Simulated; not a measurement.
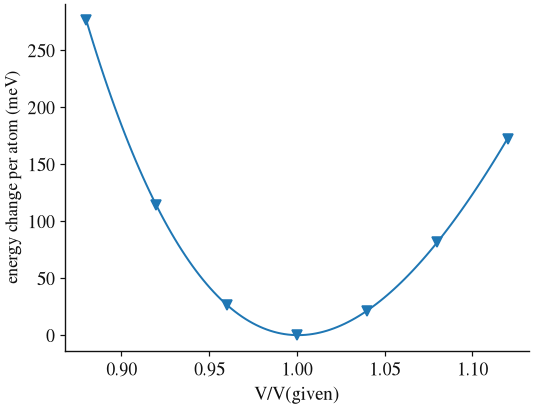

Plotted: energy change per atom against V/V(given).

Computed with an electronic-structure code: plane-wave DFT, scalar-relativistic PAW made under PBE with cores redone for the functional, no dispersion; the given relaxed cell is scaled uniformly, energy at zero smearing counts from the unscaled cell, pressure at the given Fermi-Dirac smearing is positive in compression. Level: PBEsol, no spin polarisation.

For which of these solids was it computed?
A. Cd, Fd-3m (No. 227), 33.4 Å³/atom
B. Zn, Im-3m (No. 229), 14.3 Å³/atom
C. Os, Pm-3m (No. 221), 16.2 Å³/atom

C, Os: energy change per atom from 0 meV to 276 meV, V0 16.22 Å³/atom, B0 296 GPa. The others give: Cd, energy change per atom from 0.00 meV to 47.10 meV, V0 33.54 Å³/atom, B0 22 GPa; Zn, energy change per atom from 0.00 meV to 72.12 meV, V0 14.35 Å³/atom, B0 81.5 GPa.

Time and hardware: 21 timed runs behind this (PBEsol equation of state) needed 0.62 to 2.4 s of wall time each (median 0.92 s), on 2 threads of Arm Neoverse V1 (where recorded). Some hosts were shared, so the times are rough. The program was a development build.
